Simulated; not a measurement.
Zr8S7

The calculation's input:

```
crystal:
  lattice:
    - [-5.195951, 0.000533, 5.167049]
    - [-5.195998, -5.166047, -0.000586]
    - [0.004699, -5.17006, 5.171111]
  atoms:
    - { symbol: Zr, position: [0.4769968431, 0.9763649519, 0.0653755032] }
    - { symbol: Zr, position: [0.522639116, 0.5056292665, 0.9721603961] }
    - { symbol: Zr, position: [0.497812192, 0.9976369071, 0.4819052731] }
    - { symbol: Zr, position: [0.4983939396, 0.5287799478, 0.480563743] }
    - { symbol: Zr, position: [0.0059086147, 0.0223261901, 0.9720857117] }
    - { symbol: Zr, position: [0.0033695452, 0.5032086605, 0.9749464899] }
    - { symbol: Zr, position: [0.0290206387, 0.9981787291, 0.4805720625] }
    - { symbol: Zr, position: [0.9779424224, 0.4772757223, 0.5620253682] }
    - { symbol: S, position: [0.2312661988, 0.7310267098, 0.2511671554] }
    - { symbol: S, position: [0.2357686825, 0.2871038762, 0.2469512722] }
    - { symbol: S, position: [0.2855122872, 0.2353194092, 0.7501704951] }
    - { symbol: S, position: [0.7874916909, 0.7353560708, 0.2471543236] }
    - { symbol: S, position: [0.752286124, 0.2519705932, 0.2467105948] }
    - { symbol: S, position: [0.7357223637, 0.7851194719, 0.7499768018] }
    - { symbol: S, position: [0.730526956, 0.2303042988, 0.7540645946] }
basis:
  ecutwfc: 420
kpoints:
  mp_grid: { grid: [6, 6, 6] }
hamiltonian:
  xc: pbe
scf:
  occupations: { method: gaussian, width: 0.1 }
  n_extra_bands: 8
output:
  forces: true
  stress: true
  eigenvalues: true
  populations: true
  dos:
    method: { smearing: { sigma: 0.1, scheme: gaussian } }
    projected: true
    de: 0.02
  write_density: true
  write_potential: true
  elf: true
  volumetric_format: npy
```

Launched as:

```sh
dft run input.yaml --threads 4 --pin off --max-ram 9216MiB --backend cpu --events-out ev --progress --plain --runs-dir out
```

Below, planes, directions and counts refer to the conventional cell (a = 12.70 Å, b = 7.31 Å, c = 7.31 Å, α = 89.99°, β = 125.07°, γ = 90.01°).

Space group Cm (the run itself found P1); a generated structure, not necessarily the stable one.

Method: DFT PBE, scalar-relativistic, plane waves, PAW.

Core electrons are frozen (PAW), and the valence fields are smoothed inside the atomic spheres.

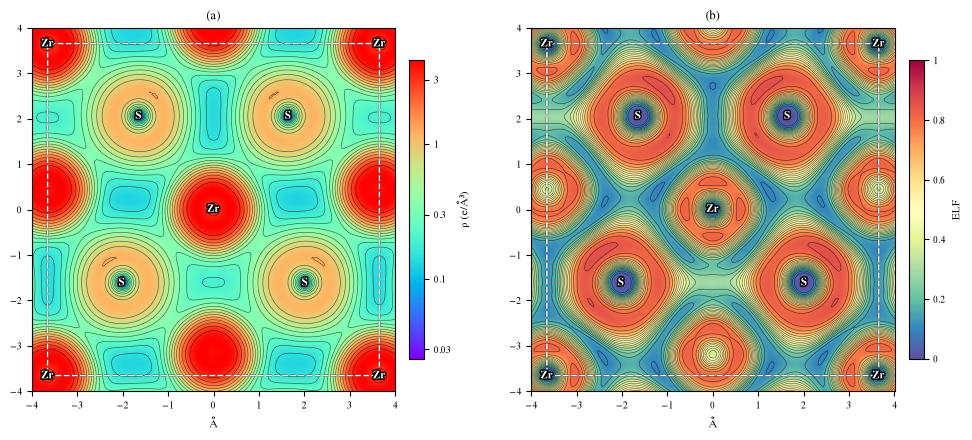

Figure 1. (a) valence electron density; (b) ELF on the (100) plane of the conventional cell.

> What does the map show?

- The section cuts through Zr and S sites.
- Atoms just off the plane (Zr, 0.3 Å away) can leave unmarked features too.
- Zr–S (2.56 Å): ρ is about 0.37 e/Å³ halfway; the ELF peaks at about 0.80 in the valence shell of S, 0.8 Å from its nucleus, and is about 0.25 at the midpoint: no shared electron pair shows on this line.
- Zr–S (2.59 Å): ρ at the midpoint is about 0.35 e/Å³; the ELF peaks at about 0.80 in the valence shell of S, 0.8 Å from its nucleus, and is about 0.20 at the midpoint (no localised pair shows between them).
- Zr–S (2.63 Å): the density is about 0.33 e/Å³ at the midpoint; the ELF peaks at about 0.85 in the valence shell of S, 0.8 Å from its nucleus, and is about 0.25 at the midpoint; no shared electron pair shows on this line.
- Between the atoms the lowest density in this plane is 0.13 e/Å³.
- The features right at Zr lie inside the PAW spheres, where the map follows smoothed inner orbitals and isn't to be read closely.

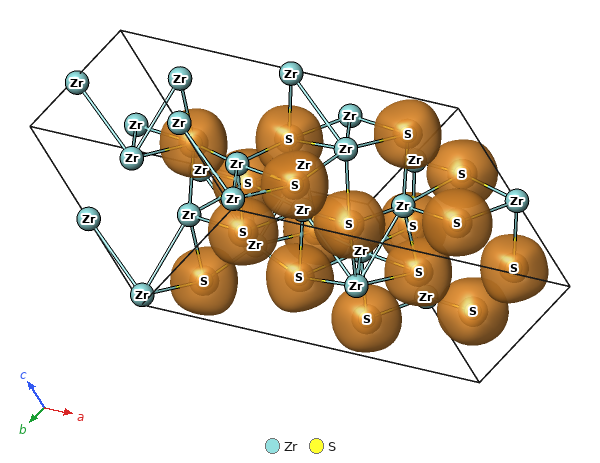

Figure 2. Isosurface of the ELF at 0.65 (orange), seen at an oblique angle. Only the valence region is drawn (cores and ρ < 0.01 e/Å³ removed). Sticks mark near contacts.

> What do the ELF domains correspond to?

The ELF exceeds this value in 14 regions wrapped around S (the valence shell of each), counted in one cell of 30 atoms. Any copies at cell faces, edges or corners count once. Profiles from the grid: Zr–Zr (3.17 Å): the ELF is about 0.30 at the midpoint (no shared electron pair shows on this line).

> Does the calculation make it a metal, or give it a gap?

It is gapless in this calculation (a metal or semimetal).

Run time: the PBE single point behind this (15 atoms in its input) took 31 s on 4 threads of AMD EPYC 9R45 (Zen 5), with a peak memory of 1.9 GiB. The host was shared with other jobs. The program was a development build.
